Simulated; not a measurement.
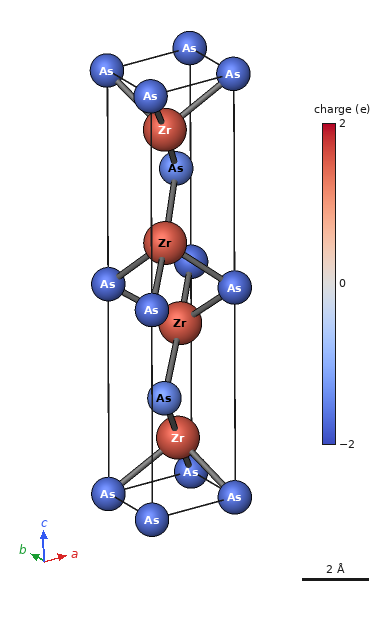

The image is a ball-and-stick drawing of a crystal, viewed slightly off an axis. The lines enclose the cell (the run's own, in a reduced setting); boundary atoms appear with their images. The atoms of this ZrAs cell are coloured by their Bader charge.

The numbers come from DFT, PAW plane waves, PBE, using a kinetic-energy cutoff of 420 eV, k-points about 0.37 Å⁻¹ apart, Gaussian smearing of 0.011 eV, no spin polarisation.

**Summarise the charge transfer.**

Most positive: Zr; most negative: As. Charges: about Zr +1.5 e; As -1.7 to -1.4 e.

Shown is a generated cell, made by putting these elements into a known structure type (the compound may or may not exist in this form), with the atoms shaken, as it stood before any relaxation. It was run through an electronic-structure code as a DFT input.

At this level of theory the cell isn't at rest (stretched, at -7 GPa and force components up to 0.7 eV/Å), so its distances can differ from those at equilibrium, the more so the softer the solid.

Cost: the run behind this (8 atoms in its input) took 2 min of wall time on one thread (processor not recorded). The program was a development build.
